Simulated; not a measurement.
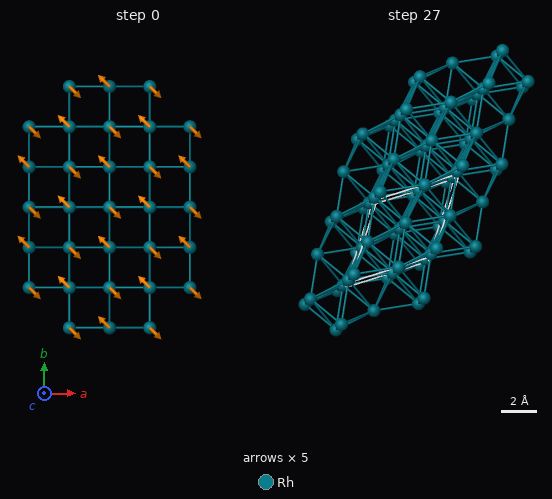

The structure of a crystal of Rh (a generated structure, set up in I4_1/amd) before (left) and after (right) a relaxation, at one scale. The orange arrows give the displacements (the part carried along by the change of the cell is left out), magnified 5 times.

A ball-and-stick model of the conventional cell (2 times the calculation's cell), repeated 1 × 2 × 1 with one cell outlined, seen along the c axis. Lengths and directions refer to the drawn axes.

Phase: beta-Sn type.

Level of theory: DFT, r2SCAN, plane waves (500 eV) with PAW, scalar-relativistic.

The input:
```yaml
crystal:
  lattice:
    - [-2.3646850272, 2.3646850272, 1.2911180249]
    - [2.3646850272, -2.3646850272, 1.2911180249]
    - [2.3646850272, 2.3646850272, -1.2911180249]
  atoms:
    - { symbol: Rh, position: [0.0, 0.0, 0.0] }
    - { symbol: Rh, position: [0.75, 0.25, 0.5] }
hamiltonian:
  xc: r2scan
  pseudopotentials:
    kind: paw
    paw:
      Rh: "pseudopotentials/Rh.paw"
basis:
  ecutwfc: 500
  fft_grid_basis: typed
kpoints:
  mp_grid: { grid: [14, 14, 9], shift: [0, 0, 0] }
magnetization:
  spin_polarized: false
scf:
  occupations: { method: fermi_dirac, width: 0.1 }
relax:
  max_steps: 60
  f_tol: 0.01
  cell: {}
output:
  write_density: true
  write_potential: true
  elf: true
  volumetric_format: npy
```

Launched with:
```bash
dft run input.yaml --threads 1 --pin off --max-ram 3584MiB --backend cpu --events-out ev --progress --plain --runs-dir out
```

Describe what moved and what it gained.

Answer. The largest moves relative to the cell, 0.20 Å, are those of Rh1 and Rh2. Rh2 goes along [1 −1 0]. The volume changes by −4.5 %, with a = b 4.729 → 5.126 Å (+8.4 %), c 2.582 → 2.704 Å (+4.7 %), α 90.0° → 74.7°, β 90.0° → 74.7°, γ 90.0° → 54.4°. Near-neighbour distances that change, for instance: Rh1–Rh1 3.585 → 2.704 Å, Rh1–Rh2 3.057 → 2.679 Å, Rh1–Rh2 (another image) 2.451 → 2.679 Å, Rh1–Rh1 (another image) 2.582 → 2.704 Å. New near contacts form: Rh1–Rh1 (3.58 → 2.70 Å), Rh2–Rh2 (3.58 → 2.70 Å). Among the angles between lasting bonds that change: Rh2–Rh1–Rh2 94.0° → 146.1°, Rh2–Rh1–Rh2 94.0° → 60.6°, Rh1–Rh1–Rh2 105.3° → 90.0°. The space group (tolerance 0.01 Å) goes from I4_1/amd (No. 141) to P6_3/mmc (No. 194). The energy falls by 547 meV per atom in 24 accepted moves (27 points after the start). Largest force component: 0.00062 eV/Å at the start, under 0.0001 eV/Å at the end. Pressure: 13.45 GPa at the start and 0.01 GPa at the end. The line search rejected the trial step at point 19 of the run, counted from 0. The SCF was repeated twice at an unchanged geometry on a basis and grid sized afresh for the cell, which shifted the energy by 46.8 meV per atom at most.

Timing: the r2SCAN relaxation behind this (2 atoms in its input) took 20 min of wall time on one thread of Intel Xeon Platinum 8259CL (Skylake/Cascade Lake). The host was shared with other jobs. The program was a development build.
